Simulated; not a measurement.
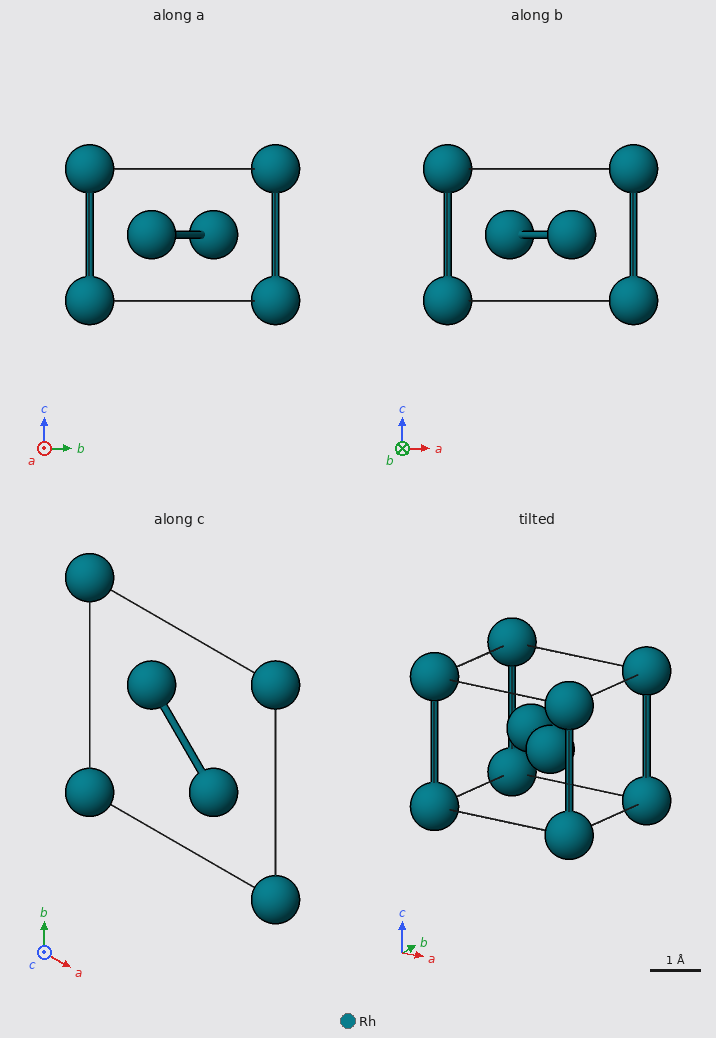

Shown here is a ball-and-stick view of the crystal, taken along the a axis, along the b axis, along the c axis and slightly off an axis. Lines trace the edges of the conventional unit cell.

Lattice parameters: a = 4.339 Å, b = 4.339 Å, c = 2.663 Å, α = 90.00°, β = 90.00°, γ = 120.00°. Put a along x and b in the xy plane.

### Transcribe the picture into a POSCAR file.

```
Rh
1.0
     4.339    0.000    0.000
    -2.169    3.757    0.000
     0.000    0.000    2.663
Rh
3
Direct
  0.0000 0.0000 0.0000
  0.3333 0.6667 0.5000
  0.6667 0.3333 0.5000
```

The structure comes from a structure type filled with this element by a generator (whether the element takes this form wasn't checked). Atoms and cell were optimised with DFT, PBE, plane waves (420 eV) with PAW, scalar-relativistic.

Cost: the PBE relaxation behind this (3 atoms in its input) took 43 s of wall time on one thread (processor not recorded). The program was a development build.
